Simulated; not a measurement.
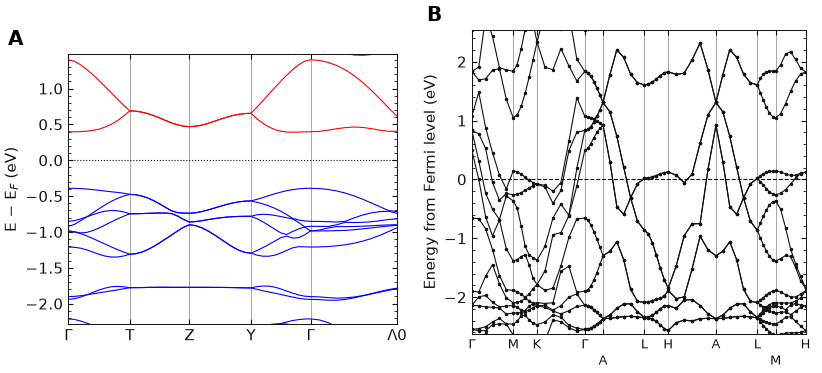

Two computed band structures (energies from the Fermi level, put mid-gap where there is a gap).

### Match each plot to its system.
1. PdF₄, space group Fdd2, 10 atoms in the cell, a structure borrowed from another compound; PBE, the program
2. BaAsPt, space group P6_3/mmc, 6 atoms in the cell; PBEsol, the program

A is 1 (PdF₄: gap 0.8 eV, path Γ–T–Z–Y–Γ–Λ0); B is 2 (BaAsPt: metal, path Γ–M–K–Γ–A–L–H–A–L–M–H).

Of two timed runs behind this (inputs of 6 to 10 atoms), the shorter took 79 s of wall time and the longer 3.5 min, on one thread (processor not recorded). The program was a development build.
